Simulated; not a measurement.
## WS: single-point calculation

System: WS (Fm-3m, 2 atoms in the cell).
Method: DFT r2SCAN, scalar-relativistic, plane waves, PAW, spin-polarised.

The structure was built on a prototype by a generator; it need not be a known phase. It belongs to a series of runs on one base structure; here: large parallel starting moments. Figures and captions count atoms from 1; the log counts them from 0 in places.

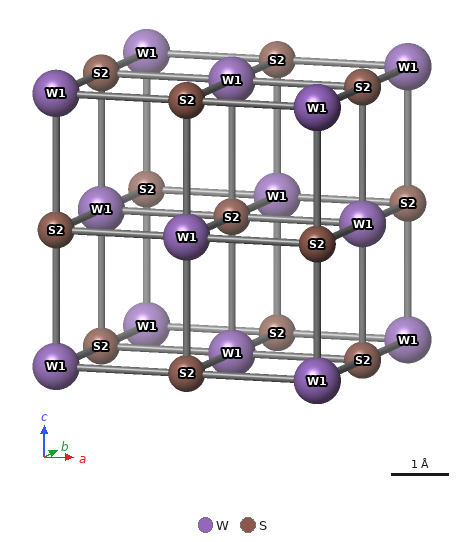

Fig. 1: The structure as given in the input (ball-and-stick view of the cell 4 times as large as that of the calculation, set on its symmetry axes, seen slightly off an axis; atoms are numbered from 1 in the order of the input). An atom can appear more than once, as a periodic image. Near neighbours in the periodic cell (some may lie outside the picture): W has 6 S at 2.45 Å; S has 6 W at 2.45 Å.

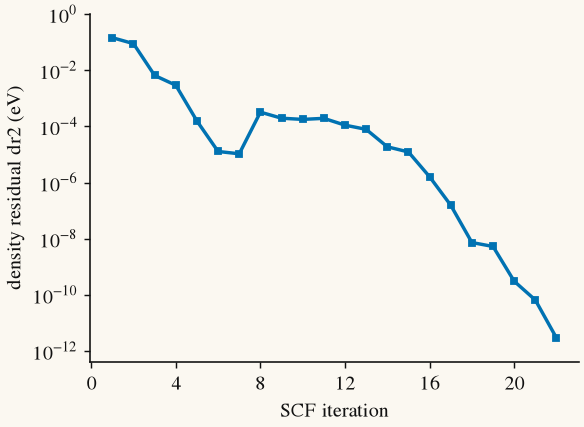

Fig. 2: Convergence of the self-consistent field: density residual dr2 against the SCF iteration. The residual comes down, with one marked jump up, by a factor of about 30, at step 8.

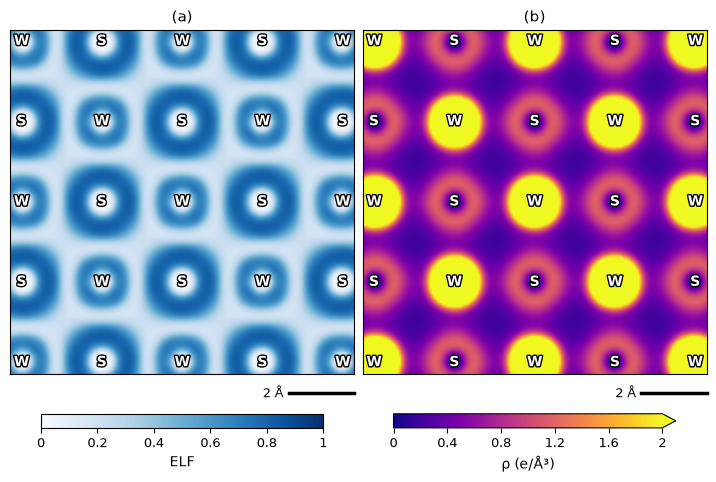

Fig. 3: (a) electron localisation function; (b) valence pseudo-density on the (100) plane of the conventional cell. W–S (2.45 Å): ρ is about 0.53 e/Å³ halfway; the ELF is about 0.35 at the midpoint. Away from the nuclei the density in this plane falls to 0.19 e/Å³ at its lowest. The strong features right at W lie inside the PAW spheres (semicore, d or f shells) and say nothing about bonding. In a PAW calculation such maps are meaningful between the atoms, not at the nuclei.

The input that produced these results follows, with the program's output.

**Input file**
```yaml
crystal:
  lattice:
    - [0.0, 2.4499136187, 2.4499136187]
    - [2.4499136187, 0.0, 2.4499136187]
    - [2.4499136187, 2.4499136187, 0.0]
  atoms:
    - { symbol: W, position: [0.0, 0.0, 0.0], spin: 2.5 }
    - { symbol: S, position: [0.5, 0.5, 0.5] }
basis:
  ecutwfc: 500
kpoints:
  mp_grid: { grid: [14, 14, 14] }
hamiltonian:
  xc: r2scan
scf:
  occupations: { method: gaussian, width: 0.1 }
  lower_state_search: "off"
output:
  forces: true
  stress: true
  eigenvalues: true
  populations: true
  write_density: true
  write_potential: true
  elf: true
  volumetric_format: npy
magnetization:
  spin_polarized: true
```

Launched with:
```bash
dft run input.yaml --threads 1 --pin off --max-ram 2560MiB --backend cpu --events-out ev --progress --plain --runs-dir out
```

**What the program printed**
```
Engine: dft, x86_64-unknown-linux-gnu
Pseudopotentials: kind: paw
Pseudopotential: W, paw, valence charge 14, recommended cutoff 500 eV (meta_gga), W.paw
Pseudopotential: S, paw, valence charge 6, recommended cutoff 500 eV (meta_gga), S.paw
Functional definition: r2SCAN
  parameter k0 = 0.174
  parameter k1 = 0.065
  parameter a1 = 4.9479
  exchange = r2scan_x(k0 = k0, k1 = k1, a1 = a1)
  correlation = r2scan_c
Crystal: 2 atoms, lattice volume = 29.409 Å³
Basis set: ecut = 500 eV, 725 PW (Γ), exchange–correlation on 108×108×108 points (64 copies of the dense FFT grid, shifted against one another)
Bands: 16, of which v1, the nominal top of the filled ones, is band 10 counted from 1 (9 counted from 0)
Symmetry: 48 space group operations
Space group: Fm-3m (ITA 225), of the structure as read, at distance tolerance 3.1e-5 Å
Magnetic group: BNS 225.116 (UNI 1618), of the structure as read, at distance tolerance 3.1e-5 Å
k-points: 104 of 2744
Non-local potential: W, projectors of the file, l = 0: 3, l = 1: 2, l = 2: 2, l = 3: 1
Non-local potential: S, projectors of the file, l = 0: 2, l = 1: 2, l = 2: 2
PAW form: soft (Blöchl's): semilocal exchange-correlation on the pseudo side does not see the compensation charge
PAW frozen core: W, regenerated for the run's functional (the file was generated under x = pbe(κ = 0.804, μ = 0.2195149727645171), c = pbe(β = 0.06672455060314922))
PAW frozen core: S, regenerated for the run's functional (the file was generated under x = pbe(κ = 0.804, μ = 0.2195149727645171), c = pbe(β = 0.06672455060314922))
PAW one-centre angular grid: W, 590 points (default); XC on 160 Gauss nodes
PAW one-centre angular grid: S, 302 points (default); XC on 160 Gauss nodes
Initial density: superposition of atomic densities (chi_scale 0.1, normalization cell)
Starting moments: Σ|m| = 2.5 μB on 1 of 2 sites
Initial wavefunctions: pseudopotential atomic-orbital guess
Functional: x = r2scan, c = r2scan; τ floored in thin density (d = 2e-4 eV/Å³)
iter 1 solved again at ethr=7.13e-4 eV; its pass at ethr=3.10e-3 eV (dr2=1.43e-1 eV) is discarded
SCF iter   1: F=-11301.387173 eV  HF=-11300.766281 eV  |F-HF|=6.21e-1  |Δ(HF+E_count)|=         —  Δρ=6.46e-2 (↑6.46e-2 ↓6.19e-2)  dr2=1.45e-1  dr2_τ=1.25e-1  dr2_m=1.03e0  M=1.326 μB ∫|m|=1.342 μB  β_m=0.30  ethr=7.13e-4  ⟨swp⟩=1.0  Hψ=25546  notcnv=0
preconditioner: auto → none  [metal: Δε(μ)=0.006 eV  Ē_g=11.791 eV  σ=0.100 eV  W_gap=0.03  n_scr=8 (ndim 8)  ℏωp=23.7 eV  f_vac=0.000  D(μ)=2.14/eV (n_scr^D=26)  sad-step TF]
SCF iter   2: F=-11301.443961 eV  HF=-11301.157095 eV  |F-HF|=2.87e-1  |Δ(HF+E_count)|=   3.91e-1  Δρ=4.67e-2 (↑4.67e-2 ↓4.60e-2)  dr2=8.89e-2  dr2_τ=1.38e-2  dr2_m=5.46e-1  M=1.266 μB ∫|m|=1.275 μB  β_m=0.30  ethr=7.13e-4  ⟨swp⟩=2.9  Hψ=6865  notcnv=0  κ⁻¹=1.0e0(r=1)
SCF iter   3: F=-11301.477567 eV  HF=-11301.337099 eV  |F-HF|=1.40e-1  |Δ(HF+E_count)|=   1.80e-1  Δρ=3.39e-2 (↑3.18e-2 ↓3.39e-2)  dr2=6.54e-3  dr2_τ=7.22e-3  dr2_m=2.89e-1  M=1.219 μB ∫|m|=1.228 μB  β_m=0.30  ethr=4.44e-4  ⟨swp⟩=2.3  Hψ=6689  notcnv=0  κ⁻¹=1.7e-2(r=2)
SCF iter   4: F=-11301.489712 eV  HF=-11301.410082 eV  |F-HF|=7.96e-2  |Δ(HF+E_count)|=   7.30e-2  Δρ=2.50e-2 (↑2.50e-2 ↓2.47e-2)  dr2=2.93e-3  dr2_τ=4.16e-3  dr2_m=1.65e-1  M=1.163 μB ∫|m|=1.171 μB  β_m=0.30  ethr=3.27e-5  ⟨swp⟩=2.2  Hψ=6752  notcnv=0  defer=3  κ⁻¹=6.7e-3(r=3)
SCF iter   5: F=-11301.497421 eV  HF=-11301.451678 eV  |F-HF|=4.57e-2  |Δ(HF+E_count)|=   4.16e-2  Δρ=1.88e-2 (↑1.88e-2 ↓1.86e-2)  dr2=1.56e-4  dr2_τ=2.24e-3  dr2_m=9.44e-2  M=1.113 μB ∫|m|=1.120 μB  β_m=0.30  ethr=1.46e-5  ⟨swp⟩=2.3  Hψ=6566  notcnv=0  defer=3  κ⁻¹=1.9e-4(r=4)
SCF iter   6: F=-11301.503075 eV  HF=-11301.474899 eV  |F-HF|=2.82e-2  |Δ(HF+E_count)|=   2.32e-2  Δρ=1.45e-2 (↑1.44e-2 ↓1.45e-2)  dr2=1.28e-5  dr2_τ=1.32e-3  dr2_m=5.63e-2  M=1.063 μB ∫|m|=1.070 μB  β_m=0.30  ethr=7.78e-7  ⟨swp⟩=2.2  Hψ=6347  notcnv=0  defer=3  κ⁻¹=7.6e-6(r=5)
SCF iter   7: F=-11301.507439 eV  HF=-11301.489069 eV  |F-HF|=1.84e-2  |Δ(HF+E_count)|=   1.42e-2  Δρ=1.14e-2 (↑1.14e-2 ↓1.13e-2)  dr2=1.06e-5  dr2_τ=7.67e-4  dr2_m=3.47e-2  M=1.017 μB ∫|m|=1.024 μB  β_m=1.20  ethr=6.42e-8  ⟨swp⟩=3.3  Hψ=6833  notcnv=0  defer=3
Mixer restart at iter 7: flushing history
spin-set hold released at iteration 7 (site moments contracting): the magnetisation degrees of freedom join the quasi-Newton model from the next iteration; the mixer history was flushed
SCF iter   8: F=-11301.518419 eV  HF=-11301.512315 eV  |F-HF|=6.10e-3  |Δ(HF+E_count)|=   2.32e-2  Δρ=3.40e-3 (↑3.40e-3 ↓2.78e-3)  dr2=3.23e-4  dr2_τ=9.75e-4  dr2_m=2.53e-3  M=0.855 μB ∫|m|=0.861 μB  β_m=1.20  ethr=5.29e-8  ⟨swp⟩=3.7  Hψ=8045  notcnv=0  defer=3  κ⁻¹=1.0e0(r=1)
SCF iter   9: F=-11301.525158 eV  HF=-11301.519951 eV  |F-HF|=5.21e-3  |Δ(HF+E_count)|=   7.64e-3  Δρ=2.90e-3 (↑2.90e-3 ↓2.28e-3)  dr2=1.96e-4  dr2_τ=3.02e-4  dr2_m=1.76e-3  M=0.729 μB ∫|m|=0.733 μB  β_m=1.20  ethr=5.29e-8  ⟨swp⟩=3.4  Hψ=8026  notcnv=0  defer=12  κ⁻¹=2.0e-2(r=2)
SCF iter  10: F=-11301.536871 eV  HF=-11301.531920 eV  |F-HF|=4.95e-3  |Δ(HF+E_count)|=   1.20e-2  Δρ=2.48e-3 (↑2.48e-3 ↓1.77e-3)  dr2=1.78e-4  dr2_τ=1.72e-4  dr2_m=1.13e-3  M=0.469 μB ∫|m|=0.473 μB  β_m=1.20  ethr=5.29e-8  ⟨swp⟩=4.1  Hψ=8771  notcnv=0  defer=38  κ⁻¹=2.2e-3(r=3)
SCF iter  11: F=-11301.543051 eV  HF=-11301.539416 eV  |F-HF|=3.64e-3  |Δ(HF+E_count)|=   7.50e-3  Δρ=1.50e-3 (↑1.50e-3 ↓9.32e-4)  dr2=1.94e-4  dr2_τ=4.40e-5  dr2_m=2.59e-4  M=0.287 μB ∫|m|=0.290 μB  β_m=1.20  ethr=5.29e-8  ⟨swp⟩=3.9  Hψ=8443  notcnv=0  defer=53  κ⁻¹=2.1e-3(r=4)
SCF iter  12: F=-11301.543646 eV  HF=-11301.541660 eV  |F-HF|=1.99e-3  |Δ(HF+E_count)|=   2.24e-3  Δρ=1.25e-3 (↑1.25e-3 ↓8.33e-4)  dr2=1.11e-4  dr2_τ=3.25e-5  dr2_m=2.16e-4  M=0.262 μB ∫|m|=0.264 μB  β_m=1.20  ethr=5.29e-8  ⟨swp⟩=2.9  Hψ=6115  notcnv=0  defer=71  κ⁻¹=6.6e-4(r=5)
SCF iter  13: F=-11301.545626 eV  HF=-11301.545633 eV  |F-HF|=6.84e-6  |Δ(HF+E_count)|=   3.97e-3  Δρ=3.51e-4 (↑2.77e-4 ↓3.51e-4)  dr2=7.87e-5  dr2_τ=4.28e-6  dr2_m=1.34e-5  M=0.059 μB ∫|m|=0.060 μB  β_m=1.20  ethr=5.29e-8  ⟨swp⟩=4.1  Hψ=8345  notcnv=0  defer=76  κ⁻¹=4.9e-4(r=6)
SCF iter  14: F=-11301.545631 eV  HF=-11301.545603 eV  |F-HF|=2.88e-5  |Δ(HF+E_count)|=   3.02e-5  Δρ=2.74e-4 (↑1.87e-4 ↓2.74e-4)  dr2=1.88e-5  dr2_τ=1.91e-6  dr2_m=1.08e-5  M=0.073 μB ∫|m|=0.074 μB  β_m=1.20  ethr=5.29e-8  ⟨swp⟩=2.1  Hψ=5990  notcnv=0  defer=137  κ⁻¹=9.1e-5(r=7)
SCF iter  15: F=-11301.545707 eV  HF=-11301.545693 eV  |F-HF|=1.46e-5  |Δ(HF+E_count)|=   9.03e-5  Δρ=1.78e-4 (↑1.36e-4 ↓1.78e-4)  dr2=1.23e-5  dr2_τ=7.08e-7  dr2_m=3.40e-6  M=0.047 μB ∫|m|=0.047 μB  β_m=1.20  ethr=5.29e-8  ⟨swp⟩=2.6  Hψ=5506  notcnv=0  defer=139  κ⁻¹=5.2e-6(r=8)
SCF iter  16: F=-11301.545731 eV  HF=-11301.545711 eV  |F-HF|=2.05e-5  |Δ(HF+E_count)|=   1.78e-5  Δρ=9.53e-5 (↑5.99e-5 ↓9.53e-5)  dr2=1.61e-6  dr2_τ=2.03e-7  dr2_m=1.16e-6  M=0.037 μB ∫|m|=0.038 μB  β_m=1.20  ethr=5.29e-8  ⟨swp⟩=2.4  Hψ=5364  notcnv=0  defer=145  κ⁻¹=1.1e-4(r=8)
SCF iter  17: F=-11301.545755 eV  HF=-11301.545746 eV  |F-HF|=8.37e-6  |Δ(HF+E_count)|=   3.55e-5  Δρ=3.36e-5 (↑2.08e-5 ↓3.36e-5)  dr2=1.56e-7  dr2_τ=2.57e-8  dr2_m=1.62e-7  M=0.018 μB ∫|m|=0.019 μB  β_m=1.20  ethr=8.07e-9  ⟨swp⟩=3.1  Hψ=6239  notcnv=0  defer=147  κ⁻¹=2.8e-5(r=8)
SCF iter  18: F=-11301.545761 eV  HF=-11301.545760 eV  |F-HF|=1.25e-6  |Δ(HF+E_count)|=   1.38e-5  Δρ=8.38e-6 (↑7.48e-6 ↓8.38e-6)  dr2=7.31e-9  dr2_τ=2.11e-9  dr2_m=1.26e-8  M=0.006 μB ∫|m|=0.006 μB  β_m=1.20  ethr=5.00e-10  ⟨swp⟩=14.0  Hψ=27501  notcnv=0  κ⁻¹=3.1e-6(r=8)
SCF iter  19: F=-11301.545762 eV  HF=-11301.545762 eV  |F-HF|=1.36e-7  |Δ(HF+E_count)|=   1.83e-6  Δρ=4.39e-6 (↑4.22e-6 ↓4.39e-6)  dr2=5.29e-9  dr2_τ=5.13e-10  dr2_m=2.11e-9  M=0.002 μB ∫|m|=0.002 μB  β_m=1.20  ethr=3.66e-11  ⟨swp⟩=10.2  Hψ=23312  notcnv=0  κ⁻¹=1.6e-6(r=8)
iter 20 did not close the SCF: its close was put off for a magnetic moment that had not settled (scf_convergence_deferred on its scf_iter line)
SCF iter  20: F=-11301.545762 eV  HF=-11301.545762 eV  |F-HF|=6.01e-8  |Δ(HF+E_count)|=   1.32e-7  Δρ=2.01e-6 (↑1.45e-6 ↓2.01e-6)  dr2=3.06e-10  dr2_τ=1.01e-10  dr2_m=6.99e-10  M=-0.001 μB ∫|m|=0.001 μB  β_m=1.20  ethr=2.64e-11  ⟨swp⟩=10.0  Hψ=23131  notcnv=0  κ⁻¹=4.8e-7(r=8)
iter 21 did not close the SCF: its close was put off for a magnetic moment that had not settled (scf_convergence_deferred on its scf_iter line)
SCF iter  21: F=-11301.545762 eV  HF=-11301.545762 eV  |F-HF|=2.43e-8  |Δ(HF+E_count)|=   5.98e-8  Δρ=1.11e-6 (↑8.87e-7 ↓1.11e-6)  dr2=6.53e-11  dr2_τ=3.43e-11  dr2_m=2.41e-10  M=-0.001 μB ∫|m|=0.001 μB  β_m=1.20  ethr=1.53e-12  ⟨swp⟩=4.4  Hψ=17747  notcnv=0  κ⁻¹=5.6e-7(r=8)
SCF iter  22: F=-11301.545762 eV  HF=-11301.545762 eV  |F-HF|=1.16e-9  |Δ(HF+E_count)|=   3.81e-8  Δρ=2.32e-7 (↑2.32e-7 ↓2.29e-7)  dr2=2.91e-12  dr2_τ=1.76e-12  dr2_m=1.23e-11  M=-0.000 μB ∫|m|=0.000 μB  ethr=1.00e-12  ⟨swp⟩=4.8  Hψ=17843  notcnv=0
WARN: the starting moments were not kept: the SCF closed with an absolute magnetisation of 1.9e-4 μB, where they sum to 2.5 μB in size (1 site). That is at most 0.1 of that sum. Measured as dr2_m measures the in/out step, that magnetisation stands 8.2e-9 eV from none, at or under the dr2_threshold of 1.0e-7 eV: it is no larger than a step whose dr2_m would equal this threshold. The system may hold no moment; this SCF shows only that its start led to no more than that. To try another start: raise the starting moments (crystal.atoms[].spin, magnetization.per_species, magnetization.initial_magnetization, or on a non-collinear deck that types none of these the spinor_matrix: blocks that start its atoms; where the total moment is fixed, keep their sum and leave initial_magnetization as it is; typed ones take the place of any that the run laid by itself, positive ones on a crystal's lanthanoids without a Hubbard term where scf.initial_density.shell_occupations: [] is typed) or, if the notice of its spin-set hold's release reads "site moments contracting" or "site moments show no strong build", lengthen the hold (scf.mixing.spin_hold: { on: { confirm: 4 } }). Each may lead to a state that holds a moment. A second SCF, from the converged charge density, with the starting moments and any scf.initial_density.shell_occupations laid on it anew, would have followed, and was not run: the deck does not ask for one (magnetization.retry_lost_moments is false, the default). To let it run, set magnetization.retry_lost_moments: true and run the deck again, where that key's refused combinations let it; where memory then withholds it, that run's warning says so.
SCF 1 converged in 22 iterations: F = -11301.545762 eV  dr2 = 2.91e-12
  greatest PAW one-centre occupation: 0.999 electrons in one spin orbital (limit 2), on the W atom at site 0 (counted from 0), in its partial waves of l = 0
this state was not tested for a lower state beside it, because the mixer in use, unlike msr1, does not test its closes by its own steps (another_mixer; see scf.mixing.algorithm and scf.lower_state_search)
SCF converged after 22 iterations
Magnetization: -0.0002 μB (9.9999 up, 10.0001 down)
Absolute magnetization: 0.0002 μB (∫|ρ↑−ρ↓|, with the PAW one-centre terms)
Spin contamination: 0.0000 ħ² per cell (⟨S²⟩ above its minimum at these occupations)
Per-site moments (μB) at R_I (Å): [(-0.00012807156739453538, 1.01058936771375), (-7.19008096827024e-6, 1.01058936771375)]
Free energy (F): -11301.545762 eV
Harris-Foulkes:  -11301.545762 eV  (|F-HF|=1.16e-9)
Internal energy: -11301.533769 eV  (E = F + TS)
E sigma→0 (E₀):  -11301.539766 eV
Entropy (-TS):   -0.011993 eV (-5.997 meV/atom)
Fermi energy:    18.762721 eV
--- Per-component energies (eV) ---
  E_band       = -103.909965
  E_kinetic    = 567.269169
  E_local      = -819.048766  (includes V_loc(G=0)·N_el)
  E_nonlocal   = 31.678627
  E_hartree    = 297.602843
  E_xc         = -342.197137
  E_vxc        = -356.634021  (∫ρ·V_xc dr)
  E_paw        = -9204.142782  (= ΣΔE_a)
  E_vpaw       = -140.359483  (= ΣTr[D̂ρ^β])
  E_aug_tail   = -0.000048  (compensation charges beyond the density's cutoff)
  E_vtau       = 17.978897  (kinetic-family band-sum trace: ∫τ·v_τ [+ j·A + Jᵃ·Aᵃ] dr)
  E_ewald      = -1831.997960
  E_core_change = -0.697716  (= ΣΔE_core)
  E_smearing   = -0.011993  (= −TS)
  E_closure    = 0.000000  (closes the sum)
  Σ components = -11301.545762   (vs F -11301.545762, Δ=0.00e0)
--- Forces (eV/Å), atoms counted from 1 ---
  atom   1  W     -0.00000000     0.00000000    -0.00000000
  atom   2  S      0.00000000     0.00000000     0.00000000
  max |Σ_I F_I| component: 2.14e-30 eV/Å
--- Stress (GPa, compression-positive) ---
        4.367098      -0.000000       0.000000
       -0.000000       4.367098       0.000000
        0.000000      -0.000000       4.367098
  P = ⅓ Tr σ = 4.3671 GPa (43.671 kbar)
--- Band table (eV; the first three rows and the last of 208) ---
  k-point 0 ↑: bands = ["-57.9073", "-21.5523", "-21.5523", "-21.5523", "0.4057", "14.9697", "14.9697", "14.9697", "15.7867", "15.7867", "15.7867", "16.3836", "16.3836", "21.7471", "27.6155", "32.3014"]
  k-point 1 ↑: bands = ["-57.9068", "-21.5634", "-21.5535", "-21.5535", "0.4971", "14.2104", "14.3334", "14.3334", "15.9466", "15.9466", "16.2355", "17.0988", "17.0988", "22.1244", "27.8223", "31.7741"]
  k-point 2 ↑: bands = ["-57.9056", "-21.5945", "-21.5569", "-21.5569", "0.7637", "12.9805", "13.4438", "13.4438", "16.2639", "16.2639", "16.7032", "18.3764", "18.3764", "23.0701", "28.1713", "30.8751"]
  k-point 103 ↓: bands = ["-57.8960", "-21.6957", "-21.6713", "-21.6337", "2.4557", "11.0121", "11.1197", "11.4338", "17.2339", "18.4691", "18.7697", "19.9258", "20.4974", "26.0849", "27.7883", "28.3083"]
--- Löwdin populations: 2 sites ---
  site symbol       q [e]    m [muB]
     0      W     13.7826    -0.0002
     1      S      5.9872    -0.0000
  spilling = 0.011508 (of n_electrons = 20.000000)
```

**File populations.tsv**
```
# site	symbol	l	j	q_up	q_dn
# orbitals = lowdin
# n_electrons = 20.000000
# spilling = 0.011508
0	W	0_5S	-	0.990413	0.990413
0	W	0_6S	-	0.269433	0.269442
0	W	1_5P	-	2.995930	2.995930
0	W	2_5D	-	2.635423	2.635599
1	S	0_3S	-	0.792929	0.792931
1	S	1_3P	-	2.200695	2.200694
```

**Key numbers**

```tsv
quantity	value
outcome	converged
space group (tolerance 0.01 Å)	Fm-3m (225)
electrons treated	20
free energy	−11301.5458 eV
Fermi energy	18.763 eV
gap on the k-point mesh	none (metallic)
net moment of the cell	0.00 μB
integrated absolute moment	0.00 μB
pressure	4.37 GPa
largest force (length of the vector)	under 0.001 eV/Å
hardware	1 thread of Intel Xeon @ 2.50GHz (Skylake/Cascade Lake), 192 GiB of memory available, shared host
wall time	42 s
peak memory	0.52 GiB
```

**Notes**

The electronic state found may not be the lowest one. Warnings of the run: starting moments were lost or changed; no lower state was ruled out. Spin–orbit coupling is left out, which matters for W.
